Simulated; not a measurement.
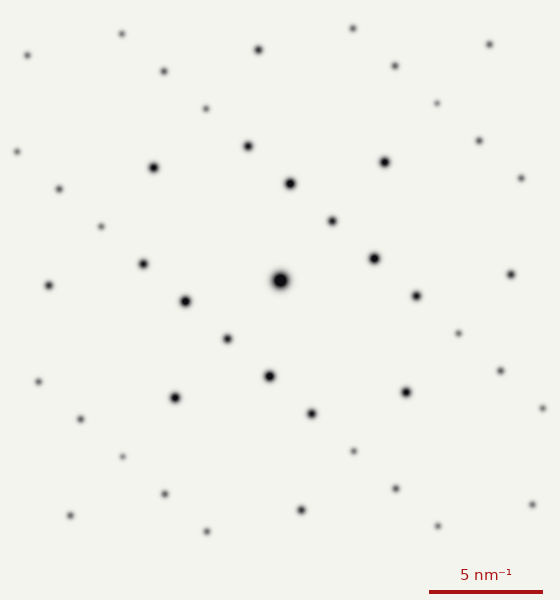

The pattern is a kinematic simulation for 100 kV electrons (no multiple scattering; isotropic B = 0.3 Å²).

**Describe the geometry of this pattern.**

The spots form a rectangular net whose two shortest vectors correspond to d = 4.00 Å and 2.86 Å, 90.0° apart.

**What is the point symmetry of the pattern, intensities included?**

2mm.

**Which crystal and zone produced it?**

This cannot be fixed from one zone alone; the pattern is [100] of Ti, space group P6/mmm (No. 191), a = 4.62 Å, c = 2.86 Å (hexagonal axes). The net vectors are 0 1 0 (itself too weak to see) and 0 0 1. Structure: coordinates from a relaxation with the program, DFT, BLYP, plane waves (420 eV) with PAW, scalar-relativistic; the starting structure was generated, so it need not be a known form of this composition.

Time and hardware: the BLYP relaxation behind this (3 atoms in its input) took 9.6 s (wall time) on 2 threads (processor not recorded). The program was a development build.
